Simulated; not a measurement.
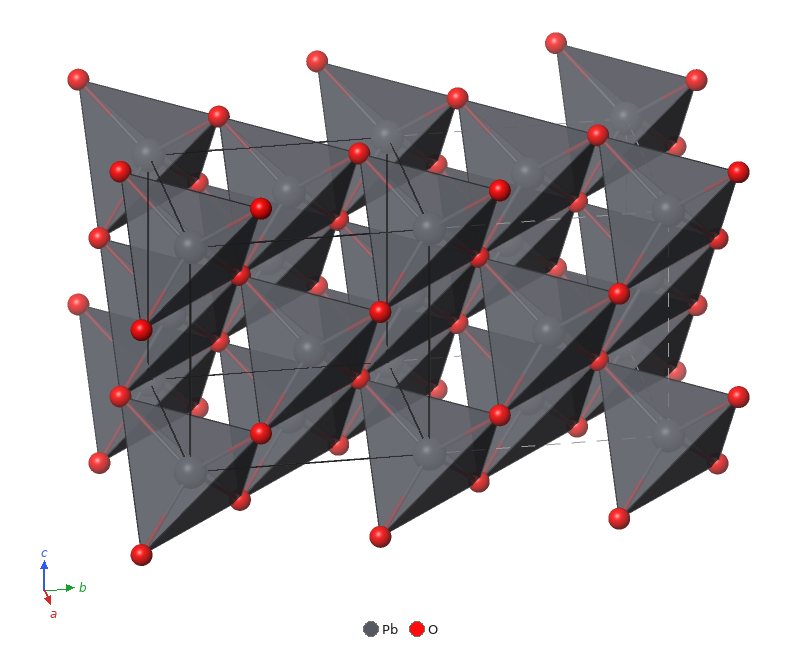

Polyhedral drawing of the structure, looking from a general direction. The solid frame is a single drawn cell (a repeat of the simulation cell) within a 1×2×1 block. Some neighbours outside the box are added.

PbO, a = 5.60 Å, b = 5.60 Å, c = 5.60 Å, α = 90.00°, β = 90.00°, γ = 91.27°.

Theory: DFT, PBE, plane waves, PAW. Numerical settings: wavefunction cutoff 420 eV, k-points about 0.24 Å⁻¹ apart, Fermi-Dirac smearing of 0.02 eV, no spin polarisation.

### How large a gap does the method give, if there is one?

A semiconductor at this level, with a gap of 0.43 eV, indirect; the smallest direct gap is 0.61 eV.

### Under what pressure is the structure?

The computed pressure is 2.4 GPa (compressed: it would expand).

It goes back to a structure type filled with these elements by a generator (whether the compound takes this form wasn't checked). The cell was then strained or its atoms displaced on purpose. An electronic-structure calculation with the program was run on it.

The PBE single point behind this (2 atoms in its input) took 1.1 s of wall time on 4 threads of Intel Xeon 6975P-C (Granite Rapids). Launch command: `dft run input.yaml --threads 4 --pin off --max-ram 3686MiB --backend cpu --events-out ev --progress --plain --runs-dir out`. The host was shared with other jobs. The program was a development build.
